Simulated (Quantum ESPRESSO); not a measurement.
Projected density-of-states run of TiO (part 1 of 3)

- system: TiO (F-43m, 2 atoms in the cell)
- method: Kohn-Sham DFT of a periodic cell, PBEsol, DFT+U, GBRV 1.5 PBEsol, spin-polarised (Quantum ESPRESSO 7.5)

The structure was built on a prototype by a generator; it need not be a known phase.

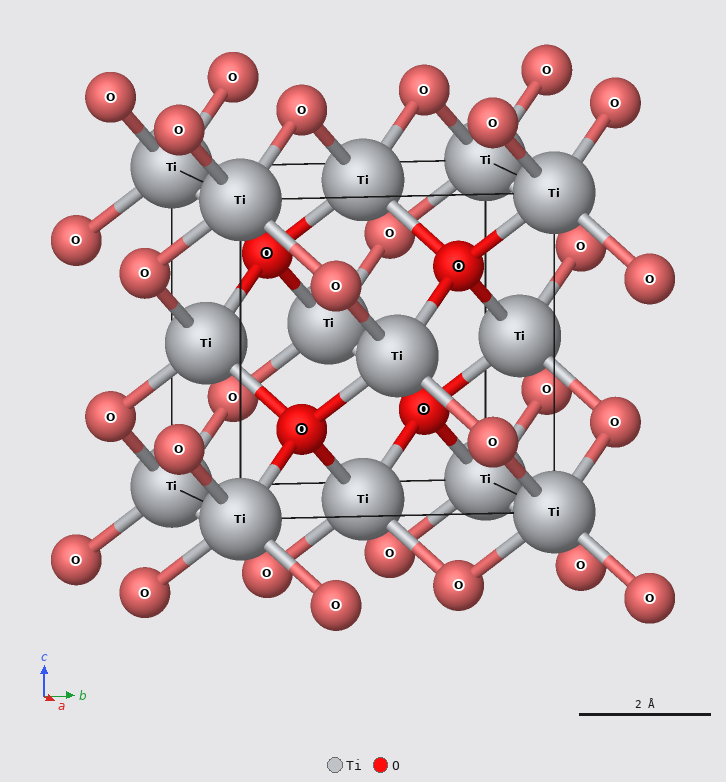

**Figure 1.** The input geometry (ball-and-stick view of the cell 4 times as large as that of the calculation, set on its symmetry axes, seen slightly off an axis; neighbours outside the cell are drawn fainter). Near neighbours in the crystal (not all of them lie inside the picture): Ti has 4 O at 2.14 Å; O has 4 Ti at 2.14 Å.

The input:
```
&CONTROL
  calculation = 'scf'
  prefix = 'pwscf'
  outdir = './tmp'
  pseudo_dir = './pseudo'
  tprnfor = .true.
  disk_io = 'low'
/
&SYSTEM
  ibrav = 0
  nat = 2
  ntyp = 2
  ecutwfc = 45
  ecutrho = 360
  nbnd = 18
  occupations = 'smearing'
  smearing = 'gaussian'
  degauss = 0.00367493
  nspin = 2
  starting_magnetization(1) = 0
  starting_magnetization(2) = 0
  nosym = .true.
/
&ELECTRONS
  conv_thr = 1d-05
  electron_maxstep = 100
  mixing_beta = 0.3
  mixing_ndim = 12
  diagonalization = 'rmm-davidson'
  startingwfc = 'random'
  startingpot = 'file'
/
ATOMIC_SPECIES
Ti    47.8670 ti_pbesol_v1.4.uspp.F.UPF
O     15.9990 o_pbesol_v1.2.uspp.F.UPF
CELL_PARAMETERS angstrom
   0.0000000000    2.4692916300    2.4692916300
   2.4692916300    0.0000000000    2.4692916300
   2.4692916300    2.4692916300    0.0000000000
ATOMIC_POSITIONS crystal
Ti     0.0000000000    0.0000000000    0.0000000000
O      0.2500000000    0.2500000000    0.2500000000
K_POINTS automatic
3 3 3 0 0 0
HUBBARD {ortho-atomic}
U Ti-3d 6.0
```

File nscf.in:
```
&CONTROL
  calculation = 'nscf'
  prefix = 'pwscf'
  outdir = './tmp'
  pseudo_dir = './pseudo'
  disk_io = 'low'
/
&SYSTEM
  ibrav = 0
  nat = 2
  ntyp = 2
  ecutwfc = 45
  ecutrho = 360
  nbnd = 18
  occupations = 'tetrahedra_opt'
  nspin = 2
  starting_magnetization(1) = 0
  starting_magnetization(2) = 0
  nosym = .true.
/
&ELECTRONS
  conv_thr = 1d-08
  electron_maxstep = 100
  mixing_beta = 0.3
  mixing_ndim = 12
  diagonalization = 'rmm-davidson'
  startingwfc = 'random'
  startingpot = 'file'
/
ATOMIC_SPECIES
Ti    47.8670 ti_pbesol_v1.4.uspp.F.UPF
O     15.9990 o_pbesol_v1.2.uspp.F.UPF
CELL_PARAMETERS angstrom
   0.0000000000    2.4692916300    2.4692916300
   2.4692916300    0.0000000000    2.4692916300
   2.4692916300    2.4692916300    0.0000000000
ATOMIC_POSITIONS crystal
Ti     0.0000000000    0.0000000000    0.0000000000
O      0.2500000000    0.2500000000    0.2500000000
K_POINTS automatic
5 5 5 0 0 0
HUBBARD {ortho-atomic}
U Ti-3d 6.0
```

File projwfc.in:
```
&PROJWFC
  prefix = 'pwscf'
  outdir = './tmp'
  filpdos = 'p'
  Emin = -4
  Emax = 21
  DeltaE = 0.05
/
```

File start.in:
```
&CONTROL
  calculation = 'scf'
  prefix = 'pwscf'
  outdir = './tmp'
  pseudo_dir = './pseudo'
  disk_io = 'nowf'
/
&SYSTEM
  ibrav = 0
  nat = 2
  ntyp = 2
  ecutwfc = 45
  ecutrho = 360
  nbnd = 18
  occupations = 'smearing'
  smearing = 'gaussian'
  degauss = 0.00367493
  nspin = 2
  starting_magnetization(1) = 0
  starting_magnetization(2) = 0
  nosym = .true.
/
&ELECTRONS
  conv_thr = 1d-05
  electron_maxstep = 1
  mixing_beta = 0.3
  mixing_ndim = 12
  diagonalization = 'rmm-davidson'
  startingwfc = 'random'
  scf_must_converge = .false.
/
ATOMIC_SPECIES
Ti    47.8670 ti_pbesol_v1.4.uspp.F.UPF
O     15.9990 o_pbesol_v1.2.uspp.F.UPF
CELL_PARAMETERS angstrom
   0.0000000000    2.4692916300    2.4692916300
   2.4692916300    0.0000000000    2.4692916300
   2.4692916300    2.4692916300    0.0000000000
ATOMIC_POSITIONS crystal
Ti     0.0000000000    0.0000000000    0.0000000000
O      0.2500000000    0.2500000000    0.2500000000
K_POINTS automatic
3 3 3 0 0 0
HUBBARD {ortho-atomic}
U Ti-3d 6.0
```

Run on 1 thread of Arm Neoverse V2, 24 GiB of memory available, shared host.

Launched with:
```bash
OMP_NUM_THREADS=1 pw.x -in start.in > start.out
cp occup.txt tmp/pwscf.save/occup.txt
OMP_NUM_THREADS=1 pw.x -in pw.in > pw.out
OMP_NUM_THREADS=1 pw.x -in nscf.in > nscf.out
OMP_NUM_THREADS=1 projwfc.x -in projwfc.in > projwfc.out
```

The program's output:
```
This program is part of the open-source Quantum ESPRESSO suite
     for quantum simulation of materials; please cite
         "P. Giannozzi et al., J. Phys.:Condens. Matter 21 395502 (2009);
         "P. Giannozzi et al., J. Phys.:Condens. Matter 29 465901 (2017);
         "P. Giannozzi et al., J. Chem. Phys. 152 154105 (2020);
          URL
     in publications or presentations arising from this work. More details at

     G-vector sticks info
     --------------------
     sticks:   dense  smooth     PW     G-vecs:    dense   smooth      PW
     Sum        1069     547    163                23409     8363    1411

     Using Slab Decomposition

     bravais-lattice index     =            0
     lattice parameter (alat)  =       6.5991  a.u.
     unit-cell volume          =     203.2094 (a.u.)^3
     number of atoms/cell      =            2
     number of atomic types    =            2
     number of electrons       =        18.00
     number of Kohn-Sham states=           18
     kinetic-energy cutoff     =      45.0000  Ry
     charge density cutoff     =     360.0000  Ry
     scf convergence threshold =      1.0E-05
     mixing beta               =       0.3000
     number of iterations used =           12  plain     mixing
     Exchange-correlation= SLA  PW   PSX  PSC
                           (   1   4  10   8   0   0   0)
     Hubbard projectors: ortho-atomic
     Hubbard parameters of DFT+U (Dudarev formulation) in eV:
     U(Ti-3d) =  6.0000

     Internal variables: lda_plus_u =T, lda_plus_u_kind = 0

     Internal variables: orbital_resolved =F, hub_pot_fix =F, apply_U = F

     celldm(1)=   6.599123  celldm(2)=   0.000000  celldm(3)=   0.000000
     celldm(4)=   0.000000  celldm(5)=   0.000000  celldm(6)=   0.000000

     crystal axes: (cart. coord. in units of alat)
               a(1) = (   0.000000   0.707107   0.707107 )
               a(2) = (   0.707107   0.000000   0.707107 )
               a(3) = (   0.707107   0.707107   0.000000 )

     reciprocal axes: (cart. coord. in units 2 pi/alat)
               b(1) = ( -0.707107  0.707107  0.707107 )
               b(2) = (  0.707107 -0.707107  0.707107 )
               b(3) = (  0.707107  0.707107 -0.707107 )

     PseudoPot. # 1 for Ti read from file:
     ti_pbesol_v1.4.uspp.F.UPF
     Pseudo is Ultrasoft + core correction, Zval = 12.0
     Generated by new atomic code, or converted to UPF format
     Using radial grid of  851 points,  6 beta functions with:
                l(1) =   0
                l(2) =   0
                l(3) =   1
                l(4) =   1
                l(5) =   2
                l(6) =   2
     Q(r) pseudized with  6 coefficients,  rinner =    1.000   1.000   1.000
                                                       1.000   1.000

     PseudoPot. # 2 for O  read from file:
     o_pbesol_v1.2.uspp.F.UPF
     Pseudo is Ultrasoft + core correction, Zval =  6.0
     Generated by new atomic code, or converted to UPF format
     Using radial grid of  737 points,  5 beta functions with:
                l(1) =   0
                l(2) =   0
                l(3) =   1
                l(4) =   1
                l(5) =   2
     Q(r) pseudized with  8 coefficients,  rinner =    0.900   0.900   0.900
                                                       0.900   0.900

     atomic species   valence    mass     pseudopotential
     Ti               12.00    47.86700     Ti( 1.00)
     O                 6.00    15.99900     O ( 1.00)

     Starting magnetic structure
     atomic species   magnetization
     Ti              0.000
     O               0.000

     No symmetry found

   Cartesian axes

     site n.     atom                  positions (alat units)
         1        Ti     tau(   1) = (   0.0000000   0.0000000   0.0000000  )
         2        O      tau(   2) = (   0.3535534   0.3535534   0.3535534  )

     number of k points=    14  Gaussian smearing, width (Ry)=  0.0037
                       cart. coord. in units 2pi/alat
        k(    1) = (   0.0000000   0.0000000   0.0000000), wk =   0.0370370
        k(    2) = (   0.2357023   0.2357023  -0.2357023), wk =   0.0740741
        k(    3) = (   0.2357023  -0.2357023   0.2357023), wk =   0.0740741
        k(    4) = (   0.4714045   0.0000000  -0.0000000), wk =   0.0740741
        k(    5) = (  -0.0000000  -0.4714045   0.4714045), wk =   0.0740741
        k(    6) = (  -0.2357023   0.2357023   0.2357023), wk =   0.0740741
        k(    7) = (   0.0000000   0.4714045  -0.0000000), wk =   0.0740741
        k(    8) = (  -0.4714045  -0.0000000   0.4714045), wk =   0.0740741
        k(    9) = (  -0.0000000   0.0000000   0.4714045), wk =   0.0740741
        k(   10) = (   0.2357023   0.2357023   0.2357023), wk =   0.0740741
        k(   11) = (  -0.2357023  -0.2357023   0.7071068), wk =   0.0740741
        k(   12) = (  -0.4714045   0.4714045  -0.0000000), wk =   0.0740741
        k(   13) = (  -0.2357023   0.7071068  -0.2357023), wk =   0.0740741
        k(   14) = (  -0.7071068   0.2357023   0.2357023), wk =   0.0740741

     Dense  grid:    23409 G-vectors     FFT dimensions: (  40,  40,  40)

     Smooth grid:     8363 G-vectors     FFT dimensions: (  30,  30,  30)

     Check: negative core charge=   -0.000012
     Generating pointlists ...
     new r_m :   0.2526 (alat units)  1.6670 (a.u.) for type    1
     new r_m :   0.2526 (alat units)  1.6670 (a.u.) for type    2

     The initial density is read from file :
     ./tmp/pwscf.save/charge-density

     negative rho (up, down):  1.095E-03 1.110E-03

     STARTING HUBBARD OCCUPATIONS:

     =================== HUBBARD OCCUPATIONS ===================
     ------------------------ ATOM    1 ------------------------
     Tr[ns(  1)] (up, down, total) =   1.00000  1.00000  2.00000
     Atomic magnetic moment for atom   1 =   0.00000
     SPIN  1
     eigenvalues:
       0.000  0.000  0.000  0.000  1.000
     eigenvectors (columns):
       1.000  0.000  0.000  0.000  0.000
       0.000  0.000  0.000  0.000  1.000
       0.000  1.000  0.000  0.000  0.000
       0.000  0.000  1.000  0.000  0.000
       0.000  0.000  0.000  1.000  0.000
     occupation matrix ns (before diag.):
       0.000  0.000  0.000  0.000  0.000
       0.000  1.000  0.000  0.000  0.000
       0.000  0.000  0.000  0.000  0.000
       0.000  0.000  0.000  0.000  0.000
       0.000  0.000  0.000  0.000  0.000
     SPIN  2
     eigenvalues:
       0.000  0.000  0.000  0.000  1.000
     eigenvectors (columns):
       1.000  0.000  0.000  0.000  0.000
       0.000  0.000  0.000  0.000  1.000
       0.000  1.000  0.000  0.000  0.000
       0.000  0.000  1.000  0.000  0.000
       0.000  0.000  0.000  1.000  0.000
     occupation matrix ns (before diag.):
       0.000  0.000  0.000  0.000  0.000
       0.000  1.000  0.000  0.000  0.000
       0.000  0.000  0.000  0.000  0.000
       0.000  0.000  0.000  0.000  0.000
       0.000  0.000  0.000  0.000  0.000

     Number of occupied Hubbard levels =    2.0000

     Atomic wfc used for Hubbard projectors are orthogonalized

     Starting wfcs are random

     Self-consistent Calculation

     iteration #  1     ecut=    45.00 Ry     beta= 0.30
     Davidson diagonalization with overlap
     c_bands:  1 eigenvalues not converged
     c_bands:  1 eigenvalues not converged
     ethr =  1.00E-05,  avg # of iterations = 11.4

     =================== HUBBARD OCCUPATIONS ===================
     ------------------------ ATOM    1 ------------------------
     Tr[ns(  1)] (up, down, total) =   3.68908  3.68679  7.37586
     Atomic magnetic moment for atom   1 =   0.00229
     SPIN  1
     eigenvalues:
       0.583  0.671  0.671  0.794  0.971
     eigenvectors (columns):
      -0.865 -0.002  0.002 -0.502  0.000
       0.000 -0.000  0.000 -0.000 -1.000
      -0.001 -0.141 -0.990 -0.001  0.000
       0.502  0.003 -0.000 -0.865  0.000
      -0.004  0.990 -0.141  0.001 -0.000
     occupation matrix ns (before diag.):
       0.636 -0.000 -0.000  0.092 -0.000
      -0.000  0.971 -0.000 -0.000  0.000
      -0.000 -0.000  0.671  0.000  0.000
       0.092 -0.000  0.000  0.741  0.000
      -0.000  0.000  0.000  0.000  0.671
     SPIN  2
     eigenvalues:
       0.581  0.671  0.671  0.794  0.971
     eigenvectors (columns):
      -0.866  0.002 -0.002  0.500  0.000
      -0.000  0.000 -0.000 -0.000  1.000
       0.002  0.587 -0.810 -0.001 -0.000
       0.500 -0.000 -0.000  0.866  0.000
       0.001  0.810  0.587  0.000  0.000
     occupation matrix ns (before diag.):
       0.634  0.000  0.000  0.092  0.000
       0.000  0.971 -0.000  0.000  0.000
       0.000 -0.000  0.671 -0.000 -0.000
       0.092  0.000 -0.000  0.741 -0.000
       0.000  0.000 -0.000 -0.000  0.671

     Number of occupied Hubbard levels =    7.3759

     total energy              =    -141.87846048 Ry
     estimated scf accuracy    <      26.57978864 Ry

     total magnetization       =     0.00 Bohr mag/cell
     absolute magnetization    =     0.00 Bohr mag/cell

     iteration #  2     ecut=    45.00 Ry     beta= 0.30
     Davidson diagonalization with overlap
     ethr =  1.00E-02,  avg # of iterations =  2.1

     negative rho (up, down):  8.019E-05 8.114E-05

     total energy              =    -151.33943220 Ry
     estimated scf accuracy    <       6.72129707 Ry

     total magnetization       =     0.00 Bohr mag/cell
     absolute magnetization    =     0.00 Bohr mag/cell

     iteration #  3     ecut=    45.00 Ry     beta= 0.30
     RMM-DIIS diagonalization
     ethr =  1.00E-02,  avg # of iterations =  2.5

     negative rho (up, down):  1.817E-04 1.823E-04

     total energy              =    -150.90754549 Ry
     estimated scf accuracy    <       1.92147753 Ry

     total magnetization       =     0.00 Bohr mag/cell
     absolute magnetization    =     0.00 Bohr mag/cell

     iteration #  4     ecut=    45.00 Ry     beta= 0.30
     RMM-DIIS diagonalization
     ethr =  1.00E-02,  avg # of iterations =  2.5

     negative rho (up, down):  1.875E-04 1.880E-04

     total energy              =    -151.17099480 Ry
     estimated scf accuracy    <       0.04915638 Ry

     total magnetization       =     0.00 Bohr mag/cell
     absolute magnetization    =     0.00 Bohr mag/cell

     iteration #  5     ecut=    45.00 Ry     beta= 0.30
     Davidson diagonalization with overlap
     ethr =  2.73E-04,  avg # of iterations =  2.1

     negative rho (up, down):  2.591E-04 2.592E-04

     total energy              =    -151.13841669 Ry
     estimated scf accuracy    <       0.08814176 Ry

     total magnetization       =     0.00 Bohr mag/cell
     absolute magnetization    =     0.00 Bohr mag/cell

     iteration #  6     ecut=    45.00 Ry     beta= 0.30
     RMM-DIIS diagonalization
     ethr =  2.73E-04,  avg # of iterations =  3.0

     negative rho (up, down):  2.566E-04 2.567E-04

     total energy              =    -151.15751215 Ry
     estimated scf accuracy    <       0.05061130 Ry

     total magnetization       =     0.00 Bohr mag/cell
     absolute magnetization    =     0.00 Bohr mag/cell

     iteration #  7     ecut=    45.00 Ry     beta= 0.30
     RMM-DIIS diagonalization
     ethr =  2.73E-04,  avg # of iterations =  2.5

     negative rho (up, down):  2.617E-04 2.617E-04

     total energy              =    -151.16491476 Ry
     estimated scf accuracy    <       0.00173538 Ry

     total magnetization       =     0.00 Bohr mag/cell
     absolute magnetization    =     0.00 Bohr mag/cell

     iteration #  8     ecut=    45.00 Ry     beta= 0.30
     RMM-DIIS diagonalization
     ethr =  9.64E-06,  avg # of iterations =  2.7

     negative rho (up, down):  2.673E-04 2.673E-04

     total energy              =    -151.16538013 Ry
     estimated scf accuracy    <       0.00199244 Ry

     total magnetization       =    -0.00 Bohr mag/cell
     absolute magnetization    =     0.00 Bohr mag/cell

     iteration #  9     ecut=    45.00 Ry     beta= 0.30
     RMM-DIIS diagonalization
     ethr =  9.64E-06,  avg # of iterations =  2.6

     negative rho (up, down):  2.673E-04 2.673E-04

     total energy              =    -151.16600271 Ry
     estimated scf accuracy    <       0.00071507 Ry

     total magnetization       =     0.00 Bohr mag/cell
     absolute magnetization    =     0.00 Bohr mag/cell

     iteration # 10     ecut=    45.00 Ry     beta= 0.30
     Davidson diagonalization with overlap
     ethr =  3.97E-06,  avg # of iterations =  2.0

     negative rho (up, down):  2.674E-04 2.674E-04

     total energy              =    -151.16479503 Ry
     estimated scf accuracy    <       0.00096257 Ry

     total magnetization       =     0.00 Bohr mag/cell
     absolute magnetization    =     0.00 Bohr mag/cell

     iteration # 11     ecut=    45.00 Ry     beta= 0.30
     RMM-DIIS diagonalization
     ethr =  3.97E-06,  avg # of iterations =  2.7

     negative rho (up, down):  2.713E-04 2.714E-04

     total energy              =    -151.16691135 Ry
     estimated scf accuracy    <       0.00027986 Ry

     total magnetization       =     0.00 Bohr mag/cell
     absolute magnetization    =     0.00 Bohr mag/cell

     iteration # 12     ecut=    45.00 Ry     beta= 0.30
     RMM-DIIS diagonalization
     ethr =  1.55E-06,  avg # of iterations =  2.8

     negative rho (up, down):  2.695E-04 2.696E-04
```

Timing: the Quantum ESPRESSO run behind this (2 atoms in its input) took 74 s of wall time on one thread of Arm Neoverse V2. The machine was shared, so the time is rough.
